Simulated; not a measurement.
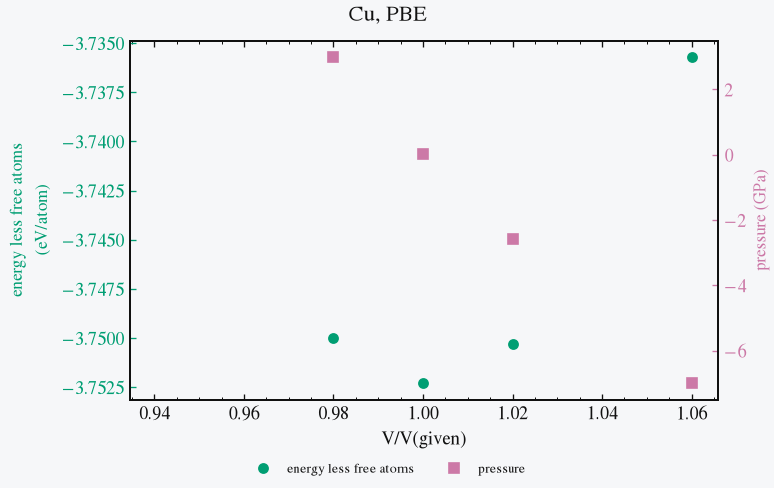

Plotted: energy less free atoms and pressure against V/V(given) for Cu, space group P6_3/mmc (No. 194).

Cell as given: a = 2.556 Å, b = 2.556 Å, c = 4.227 Å, α = 90.00°, β = 90.00°, γ = 120.00°; 2 atoms.

Computed with an electronic-structure code: periodic Kohn-Sham DFT of a crystal at fixed atoms, scaled to the stated factor times the given cell; pressure positive in compression, energy less spherical unpolarised free atoms. Level: PBE.

- method: all-electron LAPW
- relativity: scalar
- k mesh: 17×17×9
- occupations: Fermi–Dirac
- smearing width: 0.03 eV
- basis error target: 0.25 (meV/atom)
- nucleus: Gaussian

V(given) is 11.96 Å³/atom.

The point at V/V(given) 0.941 is left out of the plot. What does the calculation give there?

```tsv
V/V(given)	energy less free atoms (eV/atom)	pressure (GPa)
0.941	-3.7313	10.0
```

Limits of the calculation: the atomic fractions, and in a volume scan the shape, are frozen while scaling, which makes layered, chain and framework solids too stiff.

Run times: 5 timed runs behind this (inputs of 2 atoms) took 39 to 52 s of wall time each (median 40 s), on one thread of Arm Neoverse V1. The hosts were shared, so the times are rough. The program was a development build.
